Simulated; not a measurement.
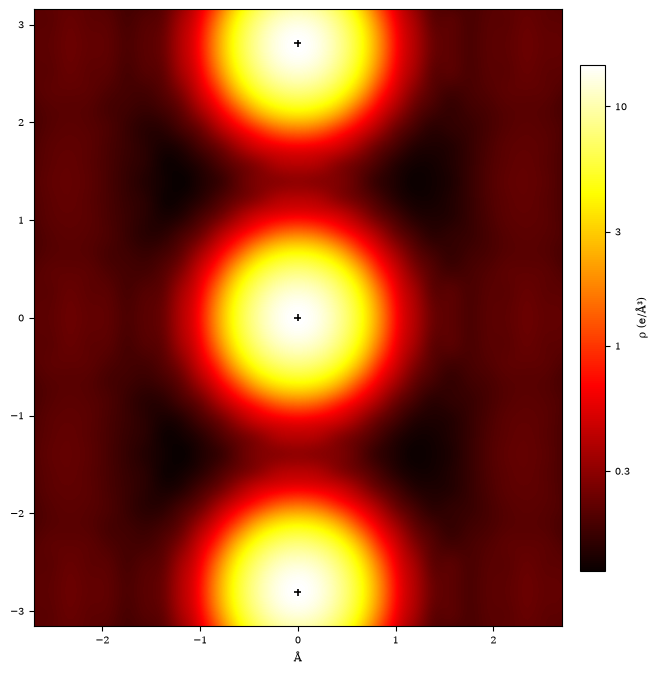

The valence pseudo-density on a plane through atoms (crosses mark nuclei in the plane).

Method: DFT, r2SCAN, plane waves (500 eV) with PAW, scalar-relativistic.

Candidates:
A. Zn, a = 2.50 Å, b = 2.50 Å, c = 9.35 Å, α = 90.00°, β = 90.00°, γ = 120.00°. Space group P6₃/mmc; set up as Zn, dhcp; a generated structure, not necessarily the stable one; changed on purpose from its base cell (volume × 0.88); computed pressure about 16 GPa in this cell.
B. Au, a = 4.70 Å, b = 4.70 Å, c = 2.81 Å, α = 90.00°, β = 90.00°, γ = 120.00°. Space group P6/mmm; set up as Au, omega (AlB2-type); a generated structure, not necessarily the stable one; computed without spin polarisation.
C. Ir, a = 2.66 Å, b = 6.56 Å, c = 3.55 Å, α = 90.00°, β = 90.00°, γ = 90.00°. Space group Cmcm; set up as Ir, beta-Sn type; a generated structure, not necessarily the stable one; a base cell at its own volume; computed without spin polarisation.

> Which system is this?

Candidate B: Au on the (100) plane of the conventional cell, which holds Au. Au–Au (2.81 Å): the density is about 0.31 e/Å³ at the midpoint.

Run times: 3 timed runs behind this (inputs of 2 to 4 atoms) needed 30 to 70 s of wall time each, on one thread of Intel Xeon Platinum 8259CL (Skylake/Cascade Lake). Launch command: `dft run input.yaml --threads 1 --pin off --max-ram 3584MiB --backend cpu --events-out ev --progress --plain --runs-dir out`. The hosts were shared, so the times are rough. The program was a development build.
